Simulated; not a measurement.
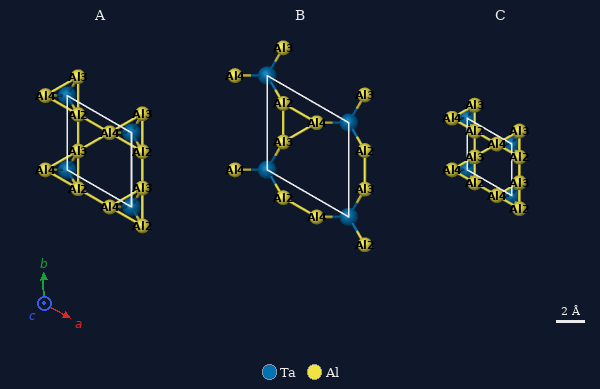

3 geometries from one relaxation of a crystal of TaAl3 (a generated structure, set up in P3m1) (coarse preliminary run), in shuffled order. A ball-and-stick model of the cell of the calculation, seen along the c axis.

Level of theory: DFT PBE, scalar-relativistic, plane waves, PAW. Settings: plane-wave cutoff 420 eV; k-point mesh 6 × 6 × 4; occupations gaussian; smearing width 0.1 eV; no spin polarisation; cell and atoms relaxed; force threshold 0.04 eV/Å; at most 70 steps.

### Put them in the order of the run, from the start to the converged end.

C, A, B. They are steps 0, 13, 26, at +5417 meV per atom, +699 meV per atom relative to the last. The largest moves relative to the cell, 0.34 Å, are those of Al atoms. Largest moves by element: Al 0.34 Å, Ta 0.26 Å. The volume changes by +54.5 %, with a = b 3.698 → 6.753 Å (+82.6 %), c 6.067 → 2.812 Å (−53.7 %). Among the contacts that change: Ta–Ta 6.067 → 2.812 Å, Al–Al 6.067 → 2.812 Å, Al–Al 1.873 → 3.987 Å, Al–Ta 3.931 → 2.697 Å. New bonds form: Al–Ta (3.93 → 2.70 Å). Bonds break: Al–Al (1.87 → 3.99 Å). Bond angles that change, for instance: Ta–Al–Al 111.7° → 137.7°. The space group (tolerance 0.01 Å) goes from P3m1 (No. 156) to P-6m2 (No. 187). After 22 accepted moves (26 points after the start) the energy has fallen by 5417 meV per atom. Largest force component: 3.7 eV/Å at the start, 0.02 eV/Å at the end. The pressure goes from 95.37 to 0.19 GPa. The line search rejected the trial step at point 10 of the run, counted from 0. At 3 points the geometry stayed and the basis and grid were re-selected for the new cell (energy shift of 126 meV per atom at most each time).

Cost: the PBE cell relaxation behind this (4 atoms in its input) took 83 s (wall time) on one thread of Intel Xeon at 2.7 GHz, with a peak memory of 0.42 GiB. Command: `dft run input.yaml --threads 1 --pin off --max-ram 2560MiB --backend cpu --events-out ev --progress --plain --runs-dir out`. The host was shared, so the time is rough. The program was a development build.
